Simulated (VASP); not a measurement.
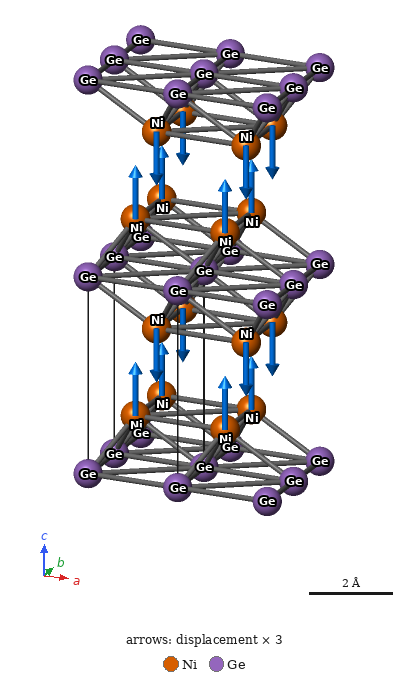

A relaxation of crystalline Ni₂Ge (a generated structure, set up in P-3m1). The starting structure is drawn; blue arrows show the displacements (the part carried along by the change of the cell is left out), 3 times their true length.

The picture is a ball-and-stick view of the cell of the calculation, repeated 2 × 2 × 2 with one cell outlined, seen slightly off an axis.

The run lets cell and atoms move.

Computed with Kohn-Sham DFT of a periodic cell, PBE, VASP PAW PBE potentials, recommended in VASP.

The input:
```
SYSTEM = Ni2Ge
ALGO = Fast
EDIFF = 1E-4
EDIFFG = -0.08
ENCUT = 520
GGA = PE
IBRION = 2
ISIF = 3
ISMEAR = 0
ISPIN = 2
LASPH = .TRUE.
LCHARG = .FALSE.
LMAXMIX = 4
LORBIT = 11
LREAL = .FALSE.
LWAVE = .FALSE.
MAGMOM = 1 1 0
NELM = 60
NSW = 24
PREC = Normal
SIGMA = 0.15
```

Command:
```bash
cat potpaw_PBE.64/Ni/POTCAR potpaw_PBE.64/Ge_d/POTCAR > POTCAR
mpirun -np 1 vasp_std > vasp.out
```

> What did the optimiser do to the structure, and how much energy did it gain?

After 20 geometry steps the energy has fallen by 2.917 eV per cell of the calculation. Largest force component: 6.3 eV/Å at the start, 0.061 eV/Å at the end. Pressure: 57.98 GPa at the start and −0.58 GPa at the end. The largest moves relative to the cell, 0.44 Å, are those of Ni atoms. Ge stays in place. The volume changes by +4.6 %, with a = b 2.930 → 2.763 Å (−5.7 %), c 4.818 → 5.670 Å (+17.7 %). Some distances before and after: Ni–Ni 2.944 → 2.522 Å, Ge–Ni 2.077 → 2.449 Å, Ni–Ni 2.930 → 2.763 Å, Ge–Ge 2.930 → 2.763 Å. The space group stays P-3m1 (No. 164). It ran on 1 thread of Intel(R) Xeon(R) 6975P-C (Granite Rapids), with other jobs on the host.

Limits of the set-up: only the magnetic order of this start and cell was tried (total moment 0.0 μB per cell).

The PBE cell relaxation behind this (3 atoms in its input) took 3.5 min of wall time on one MPI rank of Intel Xeon 6975P-C (Granite Rapids). The machine was shared with other jobs, which can slow a run.
